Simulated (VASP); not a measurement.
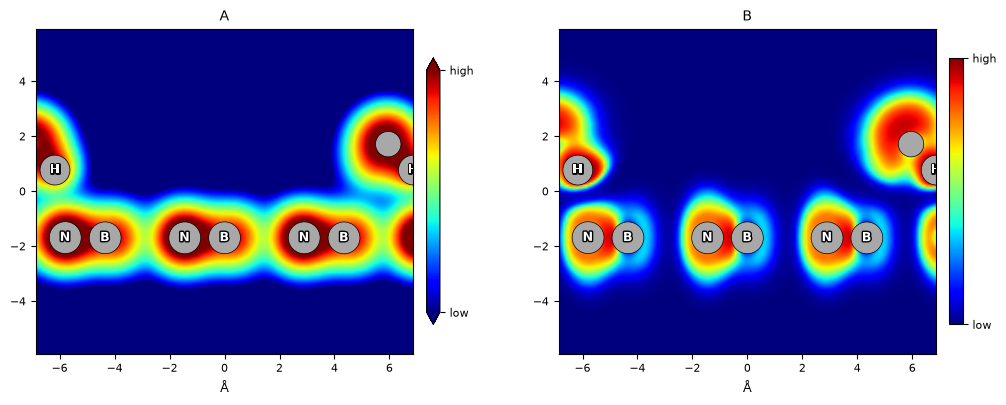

B9H2SN9 (slab): 2 fields on the (110) plane of the calculation cell, a cut from vacuum to vacuum, with unlabelled colour scales. Grey discs cover the atomic cores.

The calculation used Kohn-Sham DFT of a periodic cell, LDA, VASP PAW LDA potentials, recommended (VASP).

```cif
data_structure
_symmetry_space_group_name_H-M 'P 1'
_symmetry_Int_Tables_number 1
_cell_length_a 7.5300
_cell_length_b 7.5300
_cell_length_c 13.0000
_cell_angle_alpha 90.000
_cell_angle_beta 90.000
_cell_angle_gamma 120.000
_cell_volume 638.36
loop_
_atom_site_label
_atom_site_type_symbol
_atom_site_fract_x
_atom_site_fract_y
_atom_site_fract_z
_atom_site_occupancy
B1 B 0.02004 0.01191 0.06802 1
B2 B 0.01996 0.34517 0.06791 1
B3 B 0.01967 0.67824 0.06795 1
B4 B 0.35361 0.01224 0.06767 1
B5 B 0.35336 0.34517 0.06789 1
B6 B 0.35312 0.67809 0.06790 1
B7 B 0.68679 0.01225 0.06764 1
B8 B 0.68664 0.34513 0.06754 1
B9 B 0.68671 0.67824 0.06792 1
N1 N 0.24223 0.12294 0.06790 1
N2 N 0.24220 0.45625 0.06771 1
N3 N 0.24218 0.78960 0.06844 1
N4 N 0.57558 0.12302 0.06681 1
N5 N 0.57555 0.45627 0.06772 1
N6 N 0.57557 0.78960 0.06840 1
N7 N 0.90886 0.12294 0.06792 1
N8 N 0.90887 0.45627 0.06776 1
N9 N 0.90887 0.78958 0.06810 1
S1 S 0.43893 0.85081 0.33005 1
H1 H 0.29745 0.82217 0.25741 1
H2 H 0.55403 0.82543 0.25750 1
```

**The panels show electron localisation function and valence pseudo-density in some order. Assign them.**

Panel A: valence pseudo-density. Panel B: electron localisation function. From the grid: B–N (1.45 Å): the density is about 1.8 e/Å³ at the midpoint; the ELF peaks at about 0.95 between the atoms; a polar covalent bond.

The LDA single point behind this (21 atoms in its input) took 2.9 min (wall time) on one MPI rank of Intel Xeon Platinum 8559C (Emerald Rapids). Launch command: `mpirun -np 1 vasp_std > vasp.out`. The host was shared, so the time is rough.
